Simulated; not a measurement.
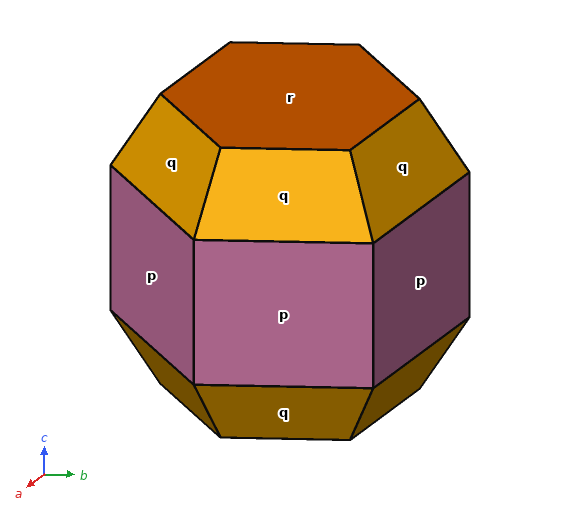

BFDH (Bravais–Friedel–Donnay–Harker) growth shape, computed from the cell and space group alone: each face lies at a distance from the centre proportional to 1/d(hkl), with d taken for the first order that the space group does not extinguish. It ignores bonding, solvent and kinetics. Faces of one form share a colour. Cell of ZnSe: space group P6_3mc (No. 186), a = 3.977 Å, b = 3.977 Å, c = 6.531 Å, α = 90.00°, β = 90.00°, γ = 120.00°. Source: the geometry relaxed with DFT, PBEsol, plane waves, PAW; the starting structure was generated, so it need not be a known form of this composition. Forms under 0.4 % of the area are left out. Forms are taken in the Laue class: a face and its opposite count as one form.

Q: Give the Miller indices of each colour.

A: pink (p): {100} (d = 3.44 Å, 41 % of the area); yellow (q): {101} (d = 3.05 Å, 39 % of the area); orange (r): {002} (d = 3.27 Å, 20 % of the area).

Time and hardware: a run of the PBEsol relaxation behind this (4 atoms in its input) took 23 s (wall time) on 2 threads (processor not recorded). The program was a development build.
